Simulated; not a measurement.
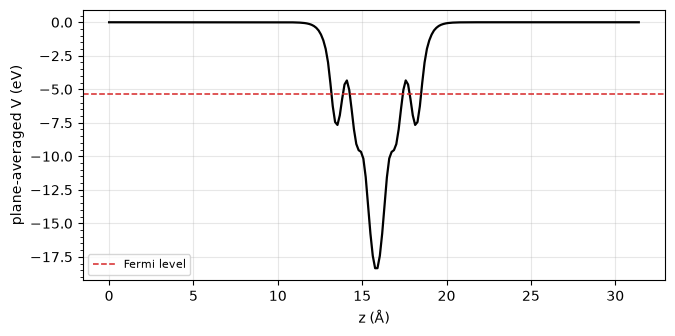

Figure. Te₂Mo (slab). Plane average of the electrostatic potential (local pseudopotential plus Hartree) felt by an electron across the slab.

Started from the 2H monolayer prototype, which need not be the ambient phase; changed on purpose from its base cell (hydrostatic strain +2.0%); computed without spin polarisation.

Method: DFT, HSE06, plane waves, PAW.

Core electrons are frozen (PAW), and the valence fields are smoothed inside the atomic spheres.

### How far above the Fermi level of the calculation is the vacuum level?

5.3 eV. The slab has a gap, so where the Fermi level lies in it, or at its edge, is a convention, and this isn't a work function in the metallic sense.

### What are the slab's thickness and the vacuum gap?

The outermost nuclei are 3.5 Å apart, in 3 atomic planes; the rest of the cell's height, 28.0 Å, is vacuum.

Run time: the HSE06 single point behind this (3 atoms in its input) needed 91 s (wall time) on one NVIDIA H100 GPU, with 2 threads of AMD EPYC 7R13 (Zen 3). The host was shared, and the program was a development build.
